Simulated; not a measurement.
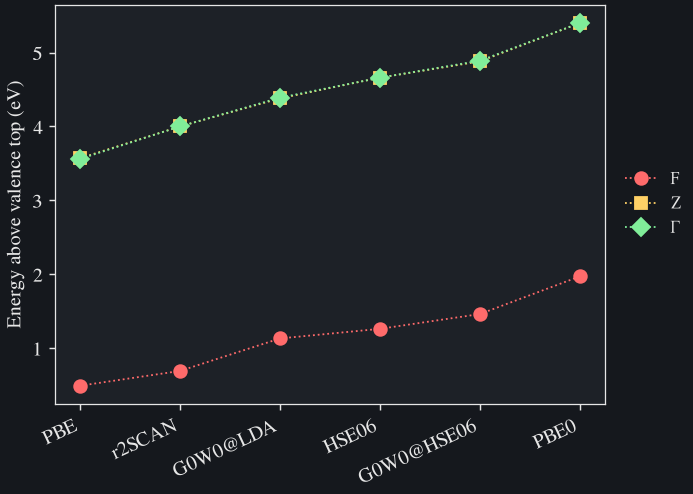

Lowest conduction level at each named k point, counted from the valence-band top at Γ, by several methods on one cell of SiC (ordered alloy on diamond lattice), space group R-3m, 4 atoms in the primitive cell, relaxed with r2SCAN; a = 3.083 Å, c = 15.964 Å (hexagonal axes). All runs are without spin-orbit coupling and carry no moments. In reduced coordinates of the cell that was run, F is (0.5, 0.5, 0) and Z is (0.5, 0.5, 0.5).

Question: Does G0W0@HSE06 shift these levels rigidly from HSE06?

Answer: The shifts are +0.20 eV at F, +0.22 eV at Z and +0.23 eV at Γ: a spread of 0.03 eV on a mean of 0.22 eV, so one shift describes them well.

Question: How do the methods rank at F?

Answer: From low to high: PBE 0.49, r2SCAN 0.69, G0W0@LDA 1.13, HSE06 1.26, G0W0@HSE06 1.46, PBE0 1.97 eV.

Question: Do the methods agree on which of these conduction levels is lowest?

Answer: Yes: all put it at F.

| method | program | F (eV) | Z (eV) | Γ (eV) |
| --- | --- | --- | --- | --- |
| PBE | unnamed code | 0.49 | 3.57 | 3.56 |
| r2SCAN | unnamed code | 0.69 | 4.00 | 4.00 |
| G0W0@LDA | unnamed code | 1.13 | 4.38 | 4.39 |
| HSE06 | unnamed code | 1.26 | 4.66 | 4.66 |
| G0W0@HSE06 | unnamed code | 1.46 | 4.88 | 4.89 |
| PBE0 | unnamed code | 1.97 | 5.40 | 5.40 |

Settings. PBE: built-in PAW set, 10×10×10 k mesh, 420 eV cutoff, Fermi-Dirac smearing of 0.02 eV. r2SCAN: built-in PAW set, 10×10×10 k mesh, 500 eV cutoff, fixed occupations. G0W0@LDA: LDA, built-in PAW set, 6×6×6 k mesh, 420 eV cutoff, fixed occupations, G0W0 with empty bands 164, screening cutoff 140 eV and frequency treatment contour deformation. HSE06: built-in PAW set, 6×6×6 k mesh, 420 eV cutoff, fixed occupations. G0W0@HSE06: HSE06, built-in PAW set, 6×6×6 k mesh, 420 eV cutoff, fixed occupations, G0W0 with empty bands 164, screening cutoff 140 eV and frequency treatment contour deformation. PBE0: built-in PAW set, 6×6×6 k mesh, 420 eV cutoff, fixed occupations.

These are six of the 10 methods that were run on this cell. The usual form of SiC is one of its tetrahedral polytypes (6H, 4H, 3C). r2SCAN, G0W0@LDA, HSE06, G0W0@HSE06 and PBE0: the PAW data sets were made with another functional. LDA, GGA and most meta-GGA functionals understate gaps. G0W0@LDA and G0W0@HSE06: the k mesh is thin for GW. HSE06 and PBE0: the k mesh is thin for exact exchange. G0W0@LDA: the GW screening of so narrow a gap isn't settled on this k mesh. The GW values are at finite bands, cutoffs and mesh, short of the basis limit.

Time and hardware: 6 timed runs behind this (inputs of 4 atoms) took 2.8 s to 6.4 min of wall time each (median 63 s), on 2 threads of Arm Neoverse V1 or Arm Neoverse V2. Of these: PBE band structure, 2.8 s; r2SCAN single point, 4.9 s; PBE0 single point, 61 s; HSE06 single point, 65 s. Launch command of the longest: `dft run input.yaml --threads 2 --pin off --max-ram 3686MiB --backend cpu --events-out ev --progress --plain --runs-dir out`. This isn't a like-for-like benchmark. The hosts were shared with other jobs. The program was a development build.
